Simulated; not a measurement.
Pt: geometry relaxation

- system: Pt (1 atom in the cell)
- method: DFT, PBE, PAW with the program's default frozen-core files, scalar-relativistic, no spin polarisation

Its volume is 0.52 times that of the source entry. It belongs to a series of runs on one base structure; here: shape and atoms relaxed at 0.52 of the volume. Figures and captions count atoms from 1; the log counts them from 0 in places.

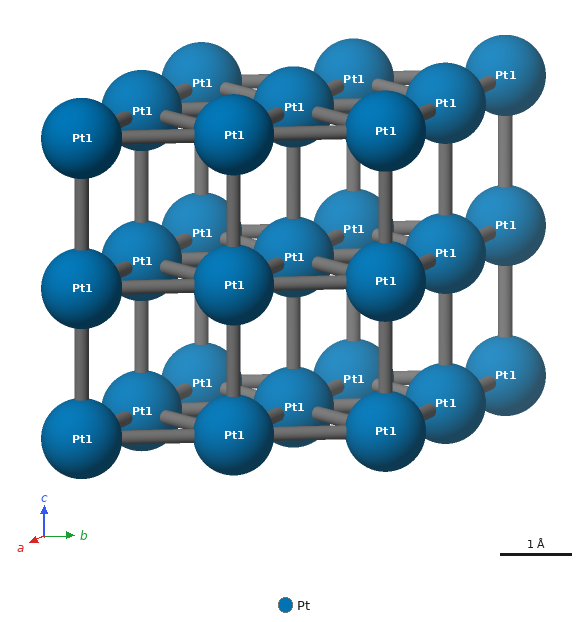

Figure 1. The starting structure (ball-and-stick view of the cell of the calculation, repeated 2 × 2 × 2, seen slightly off an axis; atoms are numbered from 1 in the order of the input). Near neighbours in the crystal (not all of them lie inside the picture): Pt has 8 Pt at 2.16 Å.

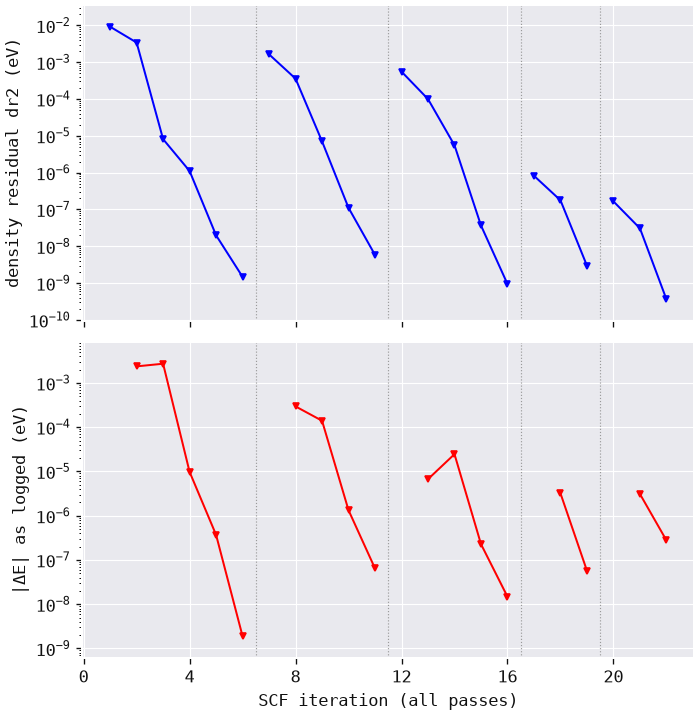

Figure 2. Convergence of the self-consistent field: density residual dr2 and size of the energy change against the SCF iteration. The dotted lines part the SCF passes of the relaxation: geometry steps, rejected trials and re-solves on a re-selected basis. The 5 passes take 3 to 6 iterations each, 22 in all.

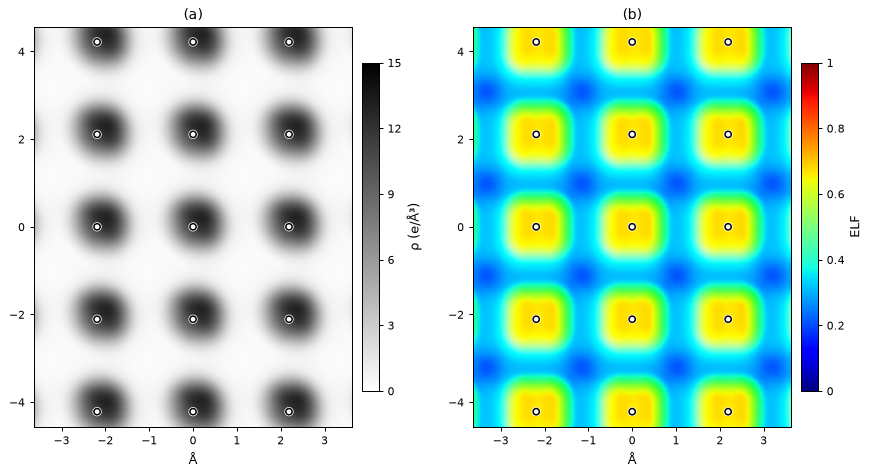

Figure 3. (a) valence pseudo-density; (b) electron localisation function on the (100) plane of the conventional cell. Circles mark the nuclei in the plane (Pt). Pt–Pt (2.11 Å): the density is about 1.3 e/Å³ at the midpoint; the ELF is about 0.30 at the midpoint; no shared electron pair. Pt–Pt (2.19 Å): ρ at the midpoint is about 1.1 e/Å³; the ELF is about 0.30 at the midpoint; no localised pair between them. Away from the nuclei the density in this plane falls to 0.43 e/Å³ at its lowest. The strong features right at Pt lie inside the PAW spheres (semicore, d or f shells) and say nothing about bonding. In a PAW calculation such maps are meaningful between the atoms, not at the nuclei.

These pictures come from the run below.

## Input file
```yaml
crystal:
  lattice:
    - [2.1618361941, 0.0, 0.0]
    - [-1.080918097, 1.8722050629, 0.0]
    - [0.0, 0.0, 2.1631592163]
  atoms:
    - { symbol: Pt, position: [0.0, 0.0, 0.0] }
kpoints:
  mp_grid: { grid: [16, 16, 15] }
scf:
  occupations: { method: fermi_dirac, width: 0.08 }
hamiltonian:
  xc: pbe
  pseudopotentials: { kind: paw }
output:
  forces: true
  stress: true
  write_density: true
  write_potential: true
  elf: true
  volumetric_format: npy
relax:
  f_tol: 0.005
  max_steps: 30
  cell: { stress_tol: 0.49, fix: [volume] }
```

Launch command:
```bash
dft run input.yaml --threads 1 --pin off --max-ram 2048MiB --backend cpu --events-out ev --progress --plain --runs-dir out
```

## What the program printed
```
Engine: dft, aarch64-unknown-linux-gnu
Pseudopotentials: kind: paw
Pseudopotential: Pt, paw, valence charge 18, recommended cutoff 420 eV (normal), Pt.paw
Functional definition: PBE
  parameter kappa = 0.804
  parameter beta = 0.06672455060314922
  exchange = pbe_x(kappa = kappa, mu = beta*pi^2/3)
  correlation = pbe_c(beta = beta)
Crystal: 1 atoms, lattice volume = 8.755 Å³
Basis set: ecut = 420 eV, 175 PW (Γ), exchange–correlation on 30×30×30 points (8 copies of the dense FFT grid, shifted against one another)
Bands: 13, of which v1, the nominal top of the filled ones, is band 9 counted from 1 (8 counted from 0)
Symmetry: 24 space group operations
Space group: P6/mmm (ITA 191), of the structure as read, at distance tolerance 2.1e-5 Å
k-points: 240 of 3840
Non-local potential: Pt, projectors of the file, l = 0: 3, l = 1: 2, l = 2: 2, l = 3: 1
PAW form: soft (Blöchl's): semilocal exchange-correlation on the pseudo side does not see the compensation charge
PAW one-centre angular grid: Pt, 590 points (default); XC on 64 Gauss nodes
Initial density: superposition of atomic densities (neutral atoms: chi_scale 0, normalization atom), corrected by the library's trained network
Initial wavefunctions: pseudopotential atomic-orbital guess
Functional: x = pbe(κ = 0.804, μ = 0.2195149727645171), c = pbe(β = 0.06672455060314922)
SCF iter   1: F=—  HF=-12512.786656 eV  |F-HF|=—  |Δ(HF+E_count)|=         —  Δρ=1.83e-2  dr2=9.23e-3  ethr=1.77e-3  ⟨swp⟩=5.7  Hψ=17977  notcnv=0
preconditioner: auto → none  [metal: Δε(μ)=0.026 eV  Ē_g=22.328 eV  σ=0.080 eV  W_gap=0.08  n_scr=2 (ndim 8)  ℏωp=39.7 eV  f_vac=0.000  D(μ)=0.35/eV (n_scr^D=0)  sad-step TF]
SCF iter   2: F=—  HF=-12512.789026 eV  |F-HF|=—  |Δ(HF+E_count)|=   2.37e-3  Δρ=1.07e-2  dr2=3.43e-3  ethr=5.13e-5  ⟨swp⟩=1.0  Hψ=5044  notcnv=0
SCF iter   3: F=—  HF=-12512.786305 eV  |F-HF|=—  |Δ(HF+E_count)|=   2.72e-3  Δρ=5.91e-4  dr2=8.14e-6  ethr=1.91e-5  ⟨swp⟩=2.2  Hψ=4294  notcnv=0
SCF iter   4: F=—  HF=-12512.786315 eV  |F-HF|=—  |Δ(HF+E_count)|=   9.77e-6  Δρ=1.53e-4  dr2=1.11e-6  ethr=4.52e-8  ⟨swp⟩=2.4  Hψ=5329  notcnv=0
iter 5 did not close the SCF: its close was put off for the readings that it lacked (scf_convergence_deferred on its scf_iter line)
SCF iter   5: F=-12512.786314 eV  HF=-12512.786314 eV  |F-HF|=3.33e-9  |Δ(HF+E_count)|=   3.69e-7  Δρ=2.46e-5  dr2=1.99e-8  ethr=6.16e-9  ⟨swp⟩=2.4  Hψ=4904  notcnv=0
SCF iter   6: F=-12512.786314 eV  HF=-12512.786314 eV  |F-HF|=8.22e-10  |Δ(HF+E_count)|=   1.89e-9  Δρ=5.89e-6  dr2=1.48e-9  ethr=1.11e-10  ⟨swp⟩=5.9  Hψ=17594  notcnv=0
SCF 1 converged in 6 iterations: F = -12512.786314 eV  dr2 = 1.48e-9
  greatest PAW one-centre occupation: 1.004 electrons in one spin orbital (limit 2), on the Pt atom at site 0 (counted from 0), in its partial waves of l = 1
relax step   1: F+E_penalty+E_count = -12512.78631433 eV  Δ(F+E_penalty+E_count) = +0.000e0 eV  max|allowed force component| = 0.000e0 eV/Å  Δτ_max = 0.0000 Å  P = +759.297 GPa  Ω = 8.755 Å³  fix = [volume]  reactions: volume +759.297 GPa  (6 SCF iters, dr2 threshold 1.00e-7 eV, accepted)
Basis set: ecut = 420 eV, 163 PW (Γ), exchange–correlation on 30×30×30 points (8 copies of the dense FFT grid, shifted against one another)
Initial density: handed on by an earlier stage of this run
Initial wavefunctions: those handed on with the density
iter 1 solved again at ethr=8.99e-6 eV; its pass at ethr=3.10e-3 eV (dr2=1.62e-3 eV) is discarded
SCF iter   1: F=—  HF=-12512.799073 eV  |F-HF|=—  |Δ(HF+E_count)|=         —  Δρ=1.13e-2  dr2=1.64e-3  ethr=8.99e-6  ⟨swp⟩=1.5  Hψ=24467  notcnv=0
preconditioner: auto → none  [metal: Δε(μ)=0.025 eV  Ē_g=22.232 eV  σ=0.080 eV  W_gap=0.08  n_scr=2 (ndim 8)  ℏωp=39.7 eV  f_vac=0.000  D(μ)=0.45/eV (n_scr^D=2)]
SCF iter   2: F=—  HF=-12512.799368 eV  |F-HF|=—  |Δ(HF+E_count)|=   2.95e-4  Δρ=5.50e-3  dr2=3.58e-4  ethr=8.99e-6  ⟨swp⟩=1.0  Hψ=3120  notcnv=0
SCF iter   3: F=—  HF=-12512.799508 eV  |F-HF|=—  |Δ(HF+E_count)|=   1.40e-4  Δρ=3.61e-4  dr2=7.10e-6  ethr=1.99e-6  ⟨swp⟩=1.6  Hψ=3877  notcnv=0
SCF iter   4: F=—  HF=-12512.799509 eV  |F-HF|=—  |Δ(HF+E_count)|=   1.33e-6  Δρ=7.71e-5  dr2=1.11e-7  ethr=3.94e-8  ⟨swp⟩=2.5  Hψ=5064  notcnv=0
SCF iter   5: F=-12512.799509 eV  HF=-12512.799509 eV  |F-HF|=4.02e-9  |Δ(HF+E_count)|=   6.43e-8  Δρ=1.01e-5  dr2=5.83e-9  ethr=5.56e-10  ⟨swp⟩=8.1  Hψ=16766  notcnv=0
SCF 2 converged in 5 iterations: F = -12512.799509 eV  dr2 = 5.83e-9
  greatest PAW one-centre occupation: 1.005 electrons in one spin orbital (limit 2), on the Pt atom at site 0 (counted from 0), in its partial waves of l = 1
relax step   2: F+E_penalty+E_count = -12512.79950896 eV  Δ(F+E_penalty+E_count) = -1.319e-2 eV  max|allowed force component| = 0.000e0 eV/Å  Δτ_max = 0.0000 Å  P = +752.312 GPa  Ω = 8.755 Å³  energy of the carried Pulay correction = -8.391e-5 eV  fix = [volume]  reactions: volume +752.312 GPa  (5 SCF iters, dr2 threshold 1.00e-7 eV, accepted)
iter 1 solved again at ethr=3.18e-6 eV; its pass at ethr=3.10e-3 eV (dr2=5.72e-4 eV) is discarded
SCF iter   1: F=—  HF=-12512.925858 eV  |F-HF|=—  |Δ(HF+E_count)|=         —  Δρ=5.97e-3  dr2=5.56e-4  ethr=3.18e-6  ⟨swp⟩=1.9  Hψ=23602  notcnv=0
preconditioner: auto → none  [metal: Δε(μ)=0.017 eV  Ē_g=22.262 eV  σ=0.080 eV  W_gap=0.05  n_scr=2 (ndim 8)  ℏωp=39.7 eV  f_vac=0.000  D(μ)=0.44/eV (n_scr^D=2)]
SCF iter   2: F=—  HF=-12512.925865 eV  |F-HF|=—  |Δ(HF+E_count)|=   6.70e-6  Δρ=2.86e-3  dr2=1.00e-4  ethr=3.09e-6  ⟨swp⟩=1.1  Hψ=3219  notcnv=0
SCF iter   3: F=—  HF=-12512.925889 eV  |F-HF|=—  |Δ(HF+E_count)|=   2.46e-5  Δρ=3.89e-4  dr2=5.55e-6  ethr=5.56e-7  ⟨swp⟩=2.0  Hψ=4468  notcnv=0
SCF iter   4: F=—  HF=-12512.925889 eV  |F-HF|=—  |Δ(HF+E_count)|=   2.28e-7  Δρ=4.19e-5  dr2=3.68e-8  ethr=5.56e-10  ⟨swp⟩=7.4  Hψ=20222  notcnv=0
SCF iter   5: F=-12512.925889 eV  HF=-12512.925889 eV  |F-HF|=5.91e-10  |Δ(HF+E_count)|=   1.48e-8  Δρ=4.23e-6  dr2=9.46e-10  ethr=2.04e-10  ⟨swp⟩=5.6  Hψ=17103  notcnv=0
SCF 3 converged in 5 iterations: F = -12512.925889 eV  dr2 = 9.46e-10
relax step   3: F+E_penalty+E_count = -12512.92588903 eV  Δ(F+E_penalty+E_count) = -1.264e-1 eV  max|allowed force component| = 0.000e0 eV/Å  Δτ_max = 0.0000 Å  P = +750.765 GPa  Ω = 8.755 Å³  energy of the carried Pulay correction = -4.196e-5 eV  fix = [volume]  reactions: volume +750.765 GPa  (5 SCF iters, accepted)
iter 1 solved again at ethr=1.03e-8 eV; its pass at ethr=3.10e-3 eV (dr2=1.85e-6 eV) is discarded
SCF iter   1: F=—  HF=-12512.926169 eV  |F-HF|=—  |Δ(HF+E_count)|=         —  Δρ=2.49e-4  dr2=8.24e-7  ethr=1.03e-8  ⟨swp⟩=3.0  Hψ=21396  notcnv=0
preconditioner: auto → none  [metal: Δε(μ)=0.017 eV  Ē_g=22.271 eV  σ=0.080 eV  W_gap=0.05  n_scr=2 (ndim 8)  ℏωp=39.7 eV  f_vac=0.000  D(μ)=0.44/eV (n_scr^D=2)]
SCF iter   2: F=—  HF=-12512.926172 eV  |F-HF|=—  |Δ(HF+E_count)|=   3.21e-6  Δρ=1.21e-4  dr2=1.78e-7  ethr=4.58e-9  ⟨swp⟩=1.5  Hψ=3237  notcnv=0
SCF iter   3: F=-12512.926173 eV  HF=-12512.926173 eV  |F-HF|=2.10e-9  |Δ(HF+E_count)|=   5.72e-8  Δρ=7.75e-6  dr2=2.98e-9  ethr=5.56e-10  ⟨swp⟩=7.8  Hψ=16568  notcnv=0
SCF 4 converged in 3 iterations: F = -12512.926173 eV  dr2 = 2.98e-9
relax step   4: F+E_penalty+E_count = -12512.92617250 eV  Δ(F+E_penalty+E_count) = -2.835e-4 eV  max|allowed force component| = 0.000e0 eV/Å  Δτ_max = 0.0000 Å  P = +750.608 GPa  Ω = 8.755 Å³  energy of the carried Pulay correction = -4.381e-5 eV  fix = [volume]  reactions: volume +750.608 GPa  (3 SCF iters, dr2 threshold 1.00e-7 eV, accepted)
Initial wavefunctions: pseudopotential atomic-orbital guess (no wavefunctions were taken with the density)
iter 1 solved again at ethr=1.67e-8 eV; its pass at ethr=3.10e-3 eV (dr2=3.01e-6 eV) is discarded
SCF iter   1: F=—  HF=-12512.926211 eV  |F-HF|=—  |Δ(HF+E_count)|=         —  Δρ=1.57e-4  dr2=1.66e-7  ethr=1.67e-8  ⟨swp⟩=3.2  Hψ=26286  notcnv=0
SCF iter   2: F=—  HF=-12512.926214 eV  |F-HF|=—  |Δ(HF+E_count)|=   3.10e-6  Δρ=7.53e-5  dr2=3.08e-8  ethr=9.23e-10  ⟨swp⟩=2.2  Hψ=4354  notcnv=0
SCF iter   3: F=-12512.926214 eV  HF=-12512.926214 eV  |F-HF|=3.27e-9  |Δ(HF+E_count)|=   2.78e-7  Δρ=8.09e-6  dr2=3.65e-10  ethr=5.34e-12  ⟨swp⟩=6.1  Hψ=16989  notcnv=0
SCF 5 converged in 3 iterations: F = -12512.926214 eV  dr2 = 3.65e-10
relax step   5: F+E_penalty+E_count = -12512.92621420 eV  Δ(F+E_penalty+E_count) = -4.170e-5 eV  max|allowed force component| = 0.000e0 eV/Å  Δτ_max = 0.0000 Å  P = +750.607 GPa  Ω = 8.755 Å³  fix = [volume]  reactions: volume +750.607 GPa  stress off target by 2.99e-1 GPa on what of the cell is left free  SCF on the basis re-selected at this cell (its energy is not comparable with the rows above)  (3 SCF iters)
basis re-selected at this cell: Δ(F+E_penalty+E_count) = -4.170e-5 eV, ΔP = -0.001 GPa vs the last step (what re-selecting the basis moved, of the pressure what is left beyond the Pulay correction that the steps carried, after the strain that the cell walked since its last selection, with what the two solves' SCF thresholds leave and, on support functions, any second-order correction that the steps lacked; it is no measure of the basis error at this ecutwfc). This SCF's stress stands 2.99e-1 GPa from its target on what of the cell is left free (relax.cell.stress_tol is 4.90e-1 GPa) and its largest allowed force component is 0.00e0 eV/Å (relax.f_tol is 5.00e-3 eV/Å): within both
SCF converged after 3 iterations
Free energy (F): -12512.926214 eV
Harris-Foulkes:  -12512.926214 eV  (|F-HF|=3.27e-9)
Internal energy: -12512.917197 eV  (E = F + TS)
E sigma→0 (E₀):  -12512.921706 eV
Entropy (-TS):   -0.009017 eV (-9.017 meV/atom)
Fermi energy:    45.562214 eV
--- Per-component energies (eV) ---
  E_band       = 200.476024
  E_kinetic    = 687.714030
  E_local      = -797.065335  (includes V_loc(G=0)·N_el)
  E_nonlocal   = 209.494500
  E_hartree    = 361.173661
  E_xc         = -275.097555
  E_vxc        = -320.711021  (∫ρ·V_xc dr)
  E_paw        = -9462.763098  (= ΣΔE_a)
  E_vpaw       = -301.303425  (= ΣTr[D̂ρ^β])
  E_aug_tail   = 0.000180  (compensation charges beyond the density's cutoff)
  E_ewald      = -3236.373580
  E_smearing   = -0.009017  (= −TS)
  E_closure    = 0.000000  (closes the sum)
  Σ components = -12512.926214   (vs F -12512.926214, Δ=0.00e0)
--- Forces (eV/Å), atoms counted from 1 ---
  atom   1  Pt    -0.00000000    -0.00000000     0.00000000
  max |Σ_I F_I| component: 2.88e-32 eV/Å
--- Stress (GPa, compression-positive) ---
      750.756383      -0.000000      -0.000000
       -0.000000     750.756383      -0.000000
       -0.000000      -0.000000     750.307479
  P = ⅓ Tr σ = 750.6067 GPa (7506.067 kbar)
--- Band table (eV; the first three rows and the last of 240) ---
  k-point 0: bands = ["-56.2851", "-8.9646", "-8.9646", "-8.9317", "28.5356", "30.7654", "36.6756", "36.6756", "46.9619", "46.9619", "57.4018", "62.9493", "71.6905"]
  k-point 1: bands = ["-56.2685", "-9.1139", "-8.9505", "-8.9505", "28.7404", "31.1399", "36.7268", "36.7268", "46.6013", "46.6013", "57.5184", "61.9717", "72.4354"]
  k-point 2: bands = ["-56.2212", "-9.6141", "-8.9104", "-8.9104", "29.2247", "32.3156", "36.8739", "36.8739", "45.6588", "45.6588", "57.8634", "59.8496", "74.5350"]
  k-point 239: bands = ["-55.3295", "-11.7234", "-11.4487", "-11.0138", "31.5344", "32.7475", "38.0270", "39.7271", "48.7035", "58.4779", "63.6459", "64.8875", "65.9981"]
--- Relaxed structure (4 steps of the walk, 4 accepted, 1 SCFs on fresh bases) ---
  F+E_penalty+E_count = -12512.92621420 eV   max|allowed force component| = 0.000e0 eV/Å   (the final SCF, on the basis selected at the relaxed cell)
  cell:  # Å, volume = 8.7552 Å³
    - [2.1895466921831614, -2.923752320016262e-11, 1.0100550511380475e-34]
    - [-1.0947733460662603, 1.8962030582174234, 5.664421698004781e-33]
    - [1.0106731956451287e-34, 6.60306487821484e-33, 2.1087526026193744]
  atoms:
    - { symbol: Pt, position: [0.0, 0.0, 0.0] }
```

## File rho_z.tsv
```
# z_ang	rho[e/angstrom^3]
# format = dft-planar-average/11
# lattice	2.189546692	-0.000000000	0.000000000
# lattice	-1.094773346	1.896203058	0.000000000
# lattice	0.000000000	0.000000000	2.108752603
# sites	1
# site	78	0.000000000	0.000000000	0.000000000
0.000000	3.755995e0
0.140584	3.610340e0
0.281167	3.162125e0
0.421751	2.470116e0
0.562334	1.728071e0
0.702918	1.138881e0
0.843501	7.876488e-1
0.984085	6.442780e-1
1.124668	6.442780e-1
1.265252	7.876488e-1
1.405835	1.138881e0
1.546419	1.728071e0
1.687002	2.470116e0
1.827586	3.162125e0
1.968169	3.610340e0
```

## File v_z.tsv
```
# z_ang	v_es[eV]	v_tot[eV]
# format = dft-planar-average/11
# xc	pbe
# density_cutoff_ev	1680
# datasets	Pt=:simpson_from_first_knot:soft
# lattice	2.189546692	-0.000000000	0.000000000
# lattice	-1.094773346	1.896203058	0.000000000
# lattice	0.000000000	0.000000000	2.108752603
# sites	1
# site	78	0.000000000	0.000000000	0.000000000
0.000000	2.059608e0	-1.942663e1
0.140584	3.477155e0	-1.775744e1
0.281167	7.476129e0	-1.293853e1
0.421751	1.343775e1	-5.618255e0
0.562334	2.059172e1	3.329182e0
0.702918	2.781718e1	1.238188e1
0.843501	3.358083e1	1.958589e1
0.984085	3.655576e1	2.309473e1
1.124668	3.655576e1	2.309473e1
1.265252	3.358083e1	1.958589e1
1.405835	2.781718e1	1.238188e1
1.546419	2.059172e1	3.329182e0
1.687002	1.343775e1	-5.618255e0
1.827586	7.476129e0	-1.293853e1
1.968169	3.477155e0	-1.775744e1
```

## Trajectory as extended XYZ (Å, eV, eV/Å), 5 frames, from step=1 to step=5
```
1
Lattice="2.1618 0.0000 0.0000 -1.0809 1.8722 0.0000 0.0000 0.0000 2.1632" Properties=species:S:1:pos:R:3:forces:R:3 step=1 energy=-12512.78631 pressure_GPa=759.30
Pt    0.0000    0.0000    0.0000    0.0000   0.0000   0.0000
1
Lattice="2.2158 0.0000 0.0000 -1.1079 1.9190 0.0000 0.0000 0.0000 2.0590" Properties=species:S:1:pos:R:3:forces:R:3 step=2 energy=-12512.79951 pressure_GPa=752.31
Pt    0.0000    0.0000    0.0000    0.0000   0.0000   0.0000
1
Lattice="2.1884 0.0000 0.0000 -1.0942 1.8952 0.0000 0.0000 0.0000 2.1111" Properties=species:S:1:pos:R:3:forces:R:3 step=3 energy=-12512.92589 pressure_GPa=750.77
Pt    0.0000    0.0000    0.0000    0.0000   0.0000   0.0000
1
Lattice="2.1895 0.0000 0.0000 -1.0948 1.8962 0.0000 0.0000 0.0000 2.1088" Properties=species:S:1:pos:R:3:forces:R:3 step=4 energy=-12512.92617 pressure_GPa=750.61
Pt    0.0000    0.0000    0.0000    0.0000   0.0000   0.0000
1
Lattice="2.1895 0.0000 0.0000 -1.0948 1.8962 0.0000 0.0000 0.0000 2.1088" Properties=species:S:1:pos:R:3:forces:R:3 step=5 energy=-12512.92621 pressure_GPa=750.61
Pt    0.0000    0.0000    0.0000    0.0000   0.0000   0.0000
```

## Key numbers

| quantity | value |
| --- | --- |
| outcome | converged |
| space group (tolerance 0.01 Å) | P6/mmm (191) |
| electrons treated | 18 |
| free energy | −12512.9262 eV |
| Fermi energy | 45.562 eV |
| pressure | 750.61 GPa |
| final volume | 8.76 Å³ |
| largest force (length of the vector) at the end | under 0.001 eV/Å |
| final cell | a = 2.190 Å, b = 2.190 Å, c = 2.109 Å, α = 90.00°, β = 90.00°, γ = 120.00° |
| hardware | 1 thread of Arm Neoverse V2, 112 GiB of memory available, shared host |
| wall time | 8.9 s |
| peak memory | 0.3 GiB |

Spin–orbit coupling is left out, which matters for Pt. The cell is under a pressure of 751 GPa at this level, so it is not at its volume of zero pressure.
